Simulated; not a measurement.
Band-structure calculation of HfO2

The run: band-structure calculation of HfO2 (6 atoms in the cell). Method and program: DFT, PBE, plane waves, PAW, no spin polarisation.

The structure was built on a prototype by a generator. The geometry comes from this level: r2SCAN (a point of a series of strains). It belongs to a series of runs on one base structure; here: uniaxial_z strain -3.0%.

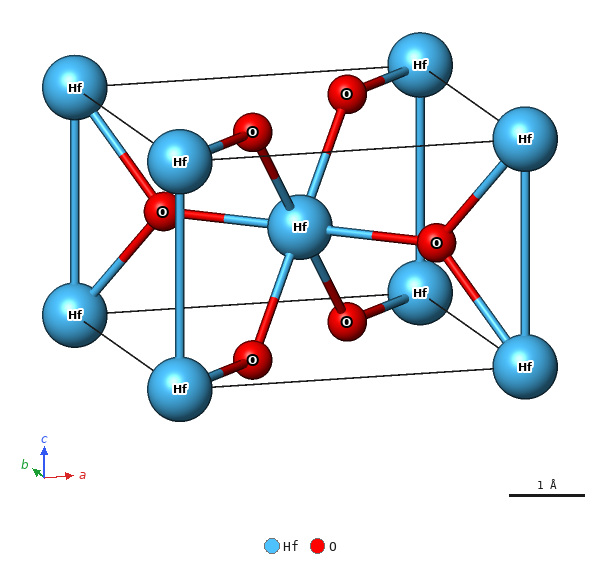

**Figure 1.** The input geometry (ball-and-stick view of the cell of the calculation, seen slightly off an axis). An atom can appear more than once, as a periodic image. Near neighbours in the periodic cell (some may lie outside the picture): Hf has 2 Hf at 3.12 Å and 6 O at 2.06 to 2.07 Å; O has 3 Hf at 2.06 to 2.07 Å.

### Input
```yaml
crystal:
  lattice:
    - [4.8382821842, 0.0, 0.0]
    - [0.0, 4.8382821842, 0.0]
    - [0.0, 0.0, 3.1234097095]
  atoms:
    - { symbol: Hf, position: [0.0, 0.0, 0.0] }
    - { symbol: Hf, position: [0.5, 0.5, 0.5] }
    - { symbol: O, position: [0.3031307319, 0.3031307319, 0.0] }
    - { symbol: O, position: [0.1968692681, 0.8031307319, 0.5] }
    - { symbol: O, position: [0.8031307319, 0.1968692681, 0.5] }
    - { symbol: O, position: [0.6968692681, 0.6968692681, 0.0] }
kpoints:
  mp_grid: { grid: [6, 6, 8] }
  band_path:
    path:
      - [0.0, 0.0, 0.0]
      - [0.0, 0.5, 0.0]
      - [0.5, 0.5, 0.0]
      - [0.0, 0.0, 0.5]
      - [0.0, 0.5, 0.5]
      - [0.5, 0.5, 0.5]
    npoints: 1
hamiltonian:
  xc: pbe
scf:
  occupations: { method: fermi_dirac, width: 0.02 }
  n_extra_bands: 5
output:
  forces: true
  stress: true
  eigenvalues: true
  write_density: true
  write_potential: true
  elf: true
  volumetric_format: npy
```

Command:
```bash
dft run input.yaml --threads 2 --pin off --max-ram 29491MiB --backend cpu --events-out ev --progress --plain --runs-dir out
```

### What the program printed
```
scf.n_extra_bands = 5 over 38 filled bands (N_el = 76.0): the run solves 43 bands
Engine: dft, x86_64-unknown-linux-gnu
Pseudopotentials: kind: paw
Pseudopotential: Hf, paw, valence charge 26, recommended cutoff 420 eV (normal), Hf.paw
Pseudopotential: O, paw, valence charge 6, recommended cutoff 420 eV (normal), O.paw
Functional definition: PBE
  parameter kappa = 0.804
  parameter beta = 0.06672455060314922
  exchange = pbe_x(kappa = kappa, mu = beta*pi^2/3)
  correlation = pbe_c(beta = beta)
Crystal: 6 atoms, lattice volume = 73.116 Å³
Basis set: ecut = 420 eV, 1447 PW (Γ), exchange–correlation on 72×72×48 points (8 copies of the dense FFT grid, shifted against one another)
Bands: 43, of which v1, the nominal top of the filled ones, is band 38 counted from 1 (37 counted from 0)
Symmetry: 16 space group operations
Space group: P42/mnm (ITA 136), of the structure as read, at distance tolerance 4.2e-5 Å
k-points: 50 of 288
Non-local potential: Hf, projectors of the file, l = 0: 3, l = 1: 2, l = 2: 2, l = 3: 3
Non-local potential: O, projectors of the file, l = 0: 2, l = 1: 2, l = 2: 1
PAW form: soft (Blöchl's): semilocal exchange-correlation on the pseudo side does not see the compensation charge
PAW one-centre angular grid: Hf, 590 points (default); XC on 64 Gauss nodes
PAW one-centre angular grid: O, 110 points (default); XC on 64 Gauss nodes
Initial density: superposition of atomic densities (neutral atoms: chi_scale 0, normalization atom), corrected by the library's trained network
Initial wavefunctions: pseudopotential atomic-orbital guess
Functional: x = pbe(κ = 0.804, μ = 0.2195149727645171), c = pbe(β = 0.06672455060314922)
SCF iter   1: F=—  HF=-33723.001195 eV  |F-HF|=—  |Δ(HF+E_count)|=         —  Δρ=2.67e-3  dr2=4.01e-3  ethr=1.77e-3  ⟨swp⟩=6.0  Hψ=7030  notcnv=0
preconditioner: auto → Resta (q_TF=auto, 2.746 Å⁻¹)  ε∞=5.6  [insulator: Δε(μ)=3.982 eV  Ē_g=17.116 eV  σ=0.020 eV  W_gap=1.00  n_scr=30 (ndim 8)  ℏωp=36.8 eV  f_vac=0.090  D(μ)=0.00/eV (n_scr^D=0)  ε∞_Penn≈5.6]
SCF iter   2: F=—  HF=-33723.001339 eV  |F-HF|=—  |Δ(HF+E_count)|=   1.44e-4  Δρ=1.45e-3  dr2=1.25e-3  ethr=5.28e-6  ⟨swp⟩=2.1  Hψ=4256  notcnv=0  defer=26
SCF iter   3: F=—  HF=-33723.001397 eV  |F-HF|=—  |Δ(HF+E_count)|=   5.81e-5  Δρ=5.97e-4  dr2=2.42e-4  ethr=1.64e-6  ⟨swp⟩=2.0  Hψ=3552  notcnv=0  defer=28
SCF iter   4: F=—  HF=-33723.001364 eV  |F-HF|=—  |Δ(HF+E_count)|=   3.30e-5  Δρ=1.41e-4  dr2=9.70e-6  ethr=3.18e-7  ⟨swp⟩=2.0  Hψ=3608  notcnv=0  defer=28
SCF iter   5: F=—  HF=-33723.001318 eV  |F-HF|=—  |Δ(HF+E_count)|=   4.56e-5  Δρ=5.08e-5  dr2=1.65e-6  ethr=1.28e-8  ⟨swp⟩=2.0  Hψ=3990  notcnv=0  defer=28
SCF iter   6: F=—  HF=-33723.001317 eV  |F-HF|=—  |Δ(HF+E_count)|=   8.92e-7  Δρ=1.89e-5  dr2=2.70e-7  ethr=2.17e-9  ⟨swp⟩=2.0  Hψ=3996  notcnv=0  defer=28
SCF iter   7: F=-33723.001317 eV  HF=-33723.001317 eV  |F-HF|=2.68e-8  |Δ(HF+E_count)|=   4.19e-8  Δρ=6.95e-6  dr2=3.36e-8  ethr=1.32e-10  ⟨swp⟩=11.7  Hψ=15268  notcnv=0
SCF 1 converged in 7 iterations: F = -33723.001317 eV  dr2 = 3.36e-8
  greatest PAW one-centre occupation: 0.999 electrons in one spin orbital (limit 2), on the Hf atom at site 1 (counted from 0), in its partial waves of l = 0
```

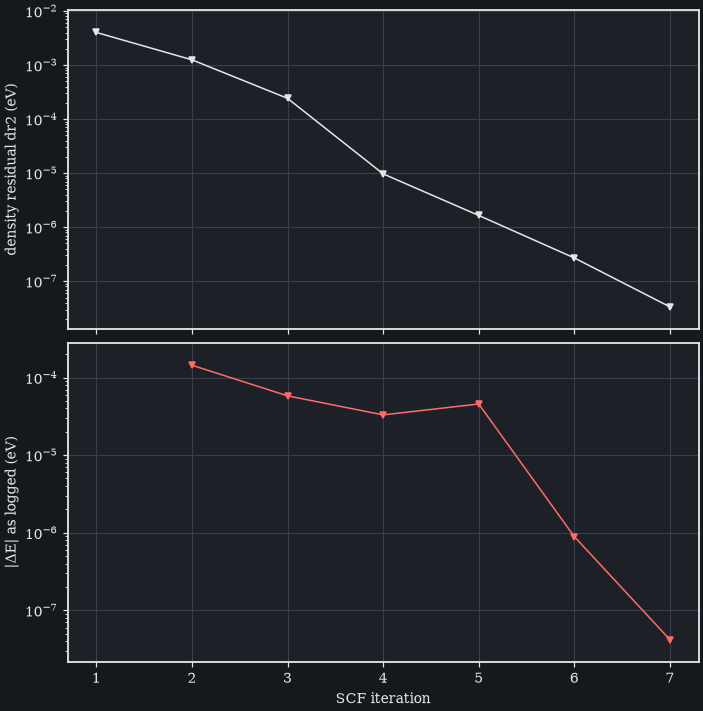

**Figure 2.** Convergence of the self-consistent field: density residual dr2 and size of the energy change against the SCF iteration. The residual falls at every step.

```
NSCF: frozen V_eff on 6 k-points
SCF converged after 7 iterations
Free energy (F): -33723.001317 eV
Harris-Foulkes:  -33723.001317 eV  (|F-HF|=2.68e-8)
Internal energy: -33723.001317 eV  (E = F + TS)
E sigma→0 (E₀):  -33723.001317 eV
Fermi energy:    14.872711 eV
--- Per-component energies (eV) ---
  E_band       = -80.282815
  E_kinetic    = 1549.779063
  E_local      = -12918.786934  (includes V_loc(G=0)·N_el)
  E_nonlocal   = -2292.166024
  E_hartree    = 5895.198965
  E_xc         = -896.733080
  E_vxc        = -910.917396  (∫ρ·V_xc dr)
  E_paw        = -14489.725645  (= ΣΔE_a)
  E_vpaw       = 2701.409030  (= ΣTr[D̂ρ^β])
  E_aug_tail   = 0.010061  (compensation charges beyond the density's cutoff)
  E_ewald      = -10570.577723
  E_smearing   = -0.000000  (= −TS)
  E_closure    = 0.000000  (closes the sum)
  Σ components = -33723.001317   (vs F -33723.001317, Δ=0.00e0)
--- Forces (eV/Å), atoms counted from 1 ---
  atom   1  Hf     0.00000000    -0.00000000    -0.00000000
  atom   2  Hf    -0.00000000     0.00000000    -0.00000000
  atom   3  O     -0.03979162    -0.03979162    -0.00000000
  atom   4  O      0.03979162    -0.03979162    -0.00000000
  atom   5  O     -0.03979162     0.03979162     0.00000000
  atom   6  O      0.03979162     0.03979162     0.00000000
  max |Σ_I F_I| component: 6.94e-18 eV/Å
--- Stress (GPa, compression-positive) ---
        9.988633       0.000000       0.000000
        0.000000       9.988633       0.000000
        0.000000       0.000000      20.789708
  P = ⅓ Tr σ = 13.5890 GPa (135.890 kbar)
--- Band table (eV; the first three rows and the last of 50) ---
  k-point 0: bands = ["-47.2757", "-47.2651", "-16.3215", "-16.3215", "-15.9959", "-15.9959", "-15.8451", "-15.7836", "-4.8379", "-4.0473", "-2.8637", "-2.8637", "2.8591", "2.8591", "2.8740", "2.9112", "2.9112", "2.9136", "2.9259", "2.9259", "2.9455", "2.9522", "2.9627", "2.9705", "3.0576", "3.0576", "7.2981", "7.7762", "8.4358", "9.4132", "9.4132", "11.0374", "11.0374", "11.4725", "12.3216", "12.4618", "12.4618", "12.8883", "16.8559", "17.1841", "18.3031", "18.7986", "18.7986"]
  k-point 1: bands = ["-47.2710", "-47.2612", "-16.2895", "-16.2895", "-15.9911", "-15.9911", "-15.9649", "-15.9111", "-4.6341", "-3.8967", "-2.9855", "-2.9855", "2.8656", "2.8656", "2.8798", "2.9135", "2.9146", "2.9146", "2.9262", "2.9262", "2.9419", "2.9472", "2.9583", "2.9597", "3.0436", "3.0436", "7.5889", "7.9990", "8.6089", "9.3408", "9.3408", "10.9794", "11.2616", "11.2616", "11.7431", "12.2628", "12.2628", "12.7993", "17.2221", "17.6690", "18.1774", "18.6790", "18.6790"]
  k-point 2: bands = ["-47.2593", "-47.2518", "-16.2408", "-16.2076", "-16.2076", "-16.2044", "-15.9829", "-15.9829", "-4.1377", "-3.5591", "-3.2752", "-3.2752", "2.8831", "2.8831", "2.9006", "2.9056", "2.9219", "2.9219", "2.9278", "2.9278", "2.9319", "2.9334", "2.9356", "2.9672", "3.0110", "3.0110", "8.3400", "8.5262", "9.1104", "9.3274", "9.3274", "9.9872", "10.6583", "11.5534", "11.5534", "11.8027", "11.8027", "12.4544", "17.9894", "18.0026", "18.6432", "18.6753", "18.6753"]
  k-point 49: bands = ["-47.2405", "-47.2405", "-16.5950", "-16.5950", "-16.0598", "-16.0598", "-16.0074", "-16.0074", "-3.7293", "-3.7293", "-3.2020", "-3.2020", "2.8972", "2.8972", "2.9212", "2.9212", "2.9235", "2.9235", "2.9258", "2.9258", "2.9364", "2.9364", "2.9558", "2.9558", "2.9798", "2.9798", "8.8035", "8.8035", "8.8612", "8.8612", "9.8449", "9.8449", "10.7077", "10.7077", "11.7928", "11.7928", "12.4331", "12.4331", "18.1975", "18.1975", "18.7682", "18.7682", "19.9854"]
```

### File bands.tsv
```
# k_distance	band_0	band_1	band_2	band_3	band_4	band_5	band_6	band_7	band_8	band_9	band_10	band_11	band_12	band_13	band_14	band_15	band_16	band_17	band_18	band_19	band_20	band_21	band_22	band_23	band_24	band_25	band_26	band_27	band_28	band_29	band_30	band_31	band_32	band_33	band_34	band_35	band_36	band_37	band_38	band_39	band_40	band_41	band_42
# fermi_ev = 14.872711
# lock_threshold_ev = 1e-6
# [0, 0, 0] at k_distance = 0.000000
# [0, 0.5, 0] at k_distance = 0.649320
# [0.5, 0.5, 0] at k_distance = 1.298640
# [0, 0, 0.5] at k_distance = 2.660590
# [0, 0.5, 0.5] at k_distance = 3.309910
# [0.5, 0.5, 0.5] at k_distance = 3.959230
# levels_relative_to = fermi_ev
# free_energy_ev = -33723.001317
# largest_residual_norms_ev = 2.744e-3 2.159e-3 3.183e-4 1.380e-3 2.629e-4 4.446e-4 4.769e-4 1.431e-3 4.842e-4 5.140e-4 7.038e-4 9.316e-4 1.065e-3 1.419e-3 8.546e-4 9.882e-4 8.842e-4 1.054e-3 1.086e-3 1.187e-3 1.083e-3 1.503e-3 8.297e-4 1.327e-3 9.021e-4 1.082e-3 9.509e-4 1.185e-3 1.536e-3 1.518e-3 1.049e-3 1.458e-3 6.046e-4 1.828e-3 1.387e-3 1.469e-3 1.186e-3 1.385e-3 8.948e-4 1.440e-3 7.616e-4 2.032e-3 7.458e-4
0.000000	-62.148422	-62.137832	-31.194186	-31.194186	-30.868596	-30.868596	-30.717836	-30.656285	-19.710595	-18.919983	-17.736398	-17.736398	-12.013625	-12.013625	-11.998684	-11.961485	-11.961485	-11.959090	-11.946853	-11.946853	-11.927255	-11.920522	-11.910002	-11.902170	-11.815155	-11.815155	-7.574590	-7.096520	-6.436958	-5.459462	-5.459462	-3.835283	-3.835283	-3.400208	-2.551092	-2.410927	-2.410927	-1.984459	1.983187	2.311342	3.430341	3.925862	3.925862
0.649320	-62.143106	-62.143106	-31.086314	-31.086314	-30.989581	-30.989581	-30.686992	-30.686992	-18.949268	-18.949268	-18.172709	-18.172709	-11.974556	-11.974556	-11.970750	-11.970750	-11.962829	-11.962829	-11.952811	-11.952811	-11.923740	-11.923740	-11.914359	-11.914359	-11.912018	-11.912018	-6.267644	-6.267644	-5.354981	-5.354981	-4.893982	-4.893982	-4.763585	-4.763585	-3.254224	-3.254224	-2.622978	-2.622978	2.747277	2.747277	4.557780	4.557780	4.766160
1.298640	-62.143081	-62.143081	-31.216452	-31.216452	-30.854764	-30.854764	-30.686795	-30.686795	-19.250375	-19.250375	-17.801327	-17.801327	-12.013596	-12.013596	-11.979927	-11.979927	-11.960757	-11.960757	-11.936795	-11.936795	-11.923569	-11.923569	-11.904937	-11.904937	-11.844509	-11.844509	-7.338424	-7.338424	-5.530031	-5.530031	-4.290672	-4.290672	-3.865710	-3.865710	-2.932925	-2.932925	-2.775045	-2.775045	2.221140	2.221140	3.986558	3.986558	4.958461
2.660590	-62.113298	-62.113298	-31.469246	-31.469246	-30.927961	-30.927961	-30.877168	-30.877168	-18.548064	-18.548064	-18.150071	-18.150071	-11.977340	-11.977340	-11.953913	-11.953913	-11.951922	-11.951922	-11.943058	-11.943058	-11.936592	-11.936592	-11.916214	-11.916214	-11.897273	-11.897273	-6.027350	-6.027350	-5.177485	-5.177485	-5.158600	-5.158600	-4.190724	-4.190724	-4.044103	-4.044103	-2.935559	-2.935559	3.790257	3.790257	4.148153	4.148153	4.766639
3.309910	-62.113276	-62.113276	-31.498310	-31.498310	-30.898556	-30.898556	-30.873806	-30.873806	-18.977073	-18.977073	-17.663146	-17.663146	-11.987725	-11.987725	-11.961773	-11.961773	-11.949610	-11.949610	-11.940909	-11.940909	-11.935495	-11.935495	-11.931716	-11.931716	-11.838440	-11.838440	-6.745051	-6.745051	-5.768376	-5.768376	-4.294664	-4.294664	-3.794830	-3.794830	-3.614551	-3.614551	-2.855748	-2.855748	2.302342	2.302342	4.778273	4.778273	5.229731
3.959230	-62.113256	-62.113256	-31.467667	-31.467667	-30.932522	-30.932522	-30.880116	-30.880116	-18.602035	-18.602035	-18.074663	-18.074663	-11.975517	-11.975517	-11.951519	-11.951519	-11.949256	-11.949256	-11.946943	-11.946943	-11.936289	-11.936289	-11.916939	-11.916939	-11.892915	-11.892915	-6.069250	-6.069250	-6.011500	-6.011500	-5.027804	-5.027804	-4.165014	-4.165014	-3.079890	-3.079890	-2.439572	-2.439572	3.324769	3.324769	3.895467	3.895467	5.112707
```

### File v_z.tsv
```
# z_ang	v_es[eV]	v_tot[eV]
# format = dft-planar-average/11
# xc	pbe
# density_cutoff_ev	1680
# datasets	Hf=:simpson_from_first_knot:soft	O=:simpson_from_first_knot:soft
# lattice	4.838282184	0.000000000	0.000000000
# lattice	0.000000000	4.838282184	0.000000000
# lattice	0.000000000	0.000000000	3.123409710
# sites	6
# site	72	0.000000000	0.000000000	0.000000000
# site	72	2.419141092	2.419141092	1.561704855
# site	8	1.466632020	1.466632020	0.000000000
# site	8	0.952509072	3.885773112	1.561704855
# site	8	3.885773112	0.952509072	1.561704855
# site	8	3.371650165	3.371650165	0.000000000
0.000000	6.114505e0	-6.119468e0
0.130142	6.423460e0	-5.642332e0
0.260284	7.301826e0	-4.373254e0
0.390426	8.566174e0	-2.602120e0
0.520568	1.006785e1	-5.677071e-1
0.650710	1.142070e1	1.187469e0
0.780852	1.194396e1	1.864589e0
0.910994	1.142070e1	1.187469e0
1.041137	1.006785e1	-5.677071e-1
1.171279	8.566174e0	-2.602120e0
1.301421	7.301826e0	-4.373254e0
1.431563	6.423460e0	-5.642332e0
1.561705	6.114505e0	-6.119468e0
1.691847	6.423460e0	-5.642332e0
1.821989	7.301826e0	-4.373254e0
1.952131	8.566174e0	-2.602120e0
2.082273	1.006785e1	-5.677071e-1
2.212415	1.142070e1	1.187469e0
2.342557	1.194396e1	1.864589e0
2.472699	1.142070e1	1.187469e0
2.602841	1.006785e1	-5.677071e-1
2.732983	8.566174e0	-2.602120e0
2.863126	7.301826e0	-4.373254e0
2.993268	6.423460e0	-5.642332e0
```

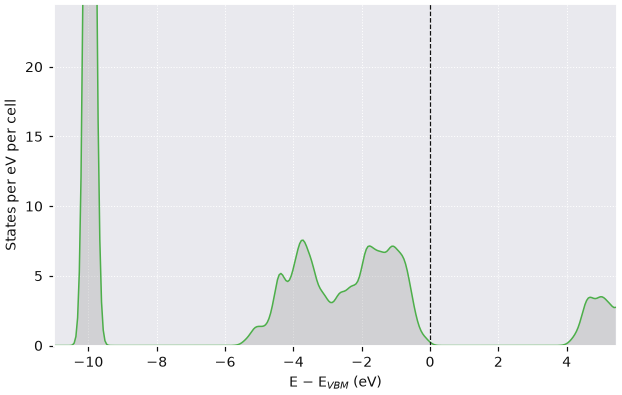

**Figure 3.** Density of states (the curve is built from the levels of the k mesh with Gaussians 0.3 eV wide, which also blur the band edges), with energies from the valence-band top. There is a gap of 3.97 eV on the k-point mesh. Small ripples come from the finite k-point mesh.

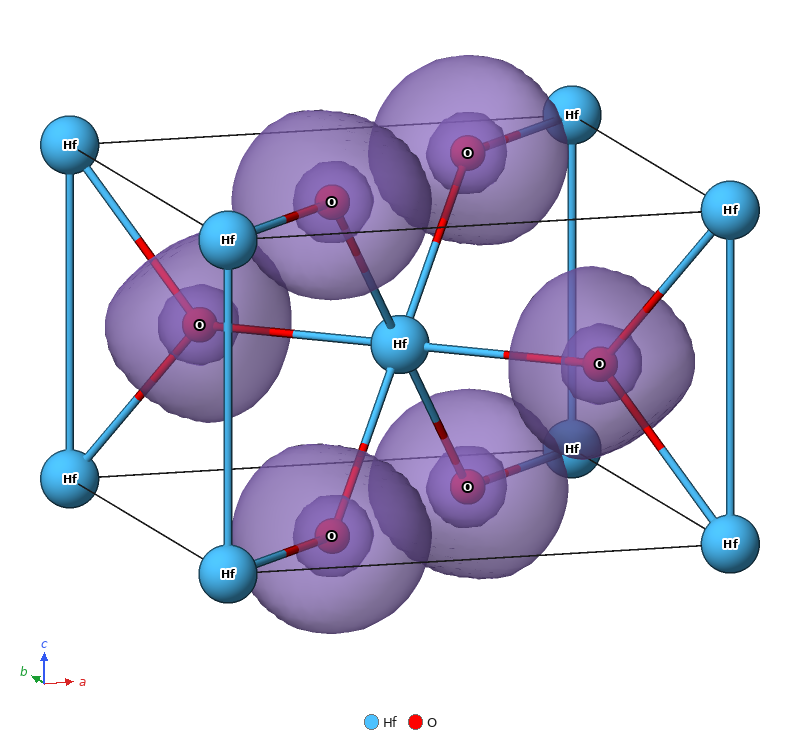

**Figure 4.** Isosurface of the ELF at 0.7 (purple), seen slightly off an axis. Core shells and regions of very low density are left out. Sticks mark near contacts. The outline is the cell set on symmetry axes. Profiles from the grid: Hf–O (2.06 Å): the ELF peaks at about 0.80 in the valence shell of O, 0.6 Å from its nucleus, and drops to about 0.20 between the two atoms. Hf–Hf (3.12 Å): the ELF is about 0.10 at the midpoint. The fields are those of the smooth PAW valence density.

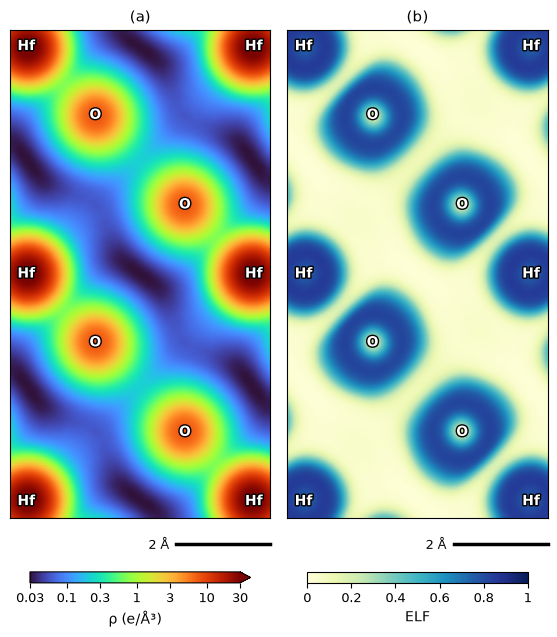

**Figure 5.** (a) valence electron density; (b) ELF on the (001) plane of the conventional cell. The section cuts through Hf and O sites. Hf–O (2.07 Å): the density is about 0.78 e/Å³ at the midpoint; the ELF peaks at about 0.85 in the valence shell of O, 0.6 Å from its nucleus, and drops to about 0.20 between the two atoms. Away from the nuclei the density in this plane falls to 0.03 e/Å³ at its lowest. The strong features right at Hf lie inside the PAW spheres (semicore, d or f shells) and say nothing about bonding.

### Key numbers

- outcome: converged
- space group (tolerance 0.01 Å): P4₂/mnm (136)
- electrons treated: 76
- free energy: −33723.0013 eV
- Fermi energy: 14.873 eV
- gap on the k-point mesh: 3.97 eV
- pressure: 13.59 GPa
- largest force (length of the vector): 0.056 eV/Å
- hardware: 2 threads of AMD EPYC (Zen 3), 1656 GiB of memory available, shared host
- wall time: 4.2 s (CPU time 8.1 s)
- peak memory: 0.57 GiB

Spin–orbit coupling is left out, which matters for Hf.
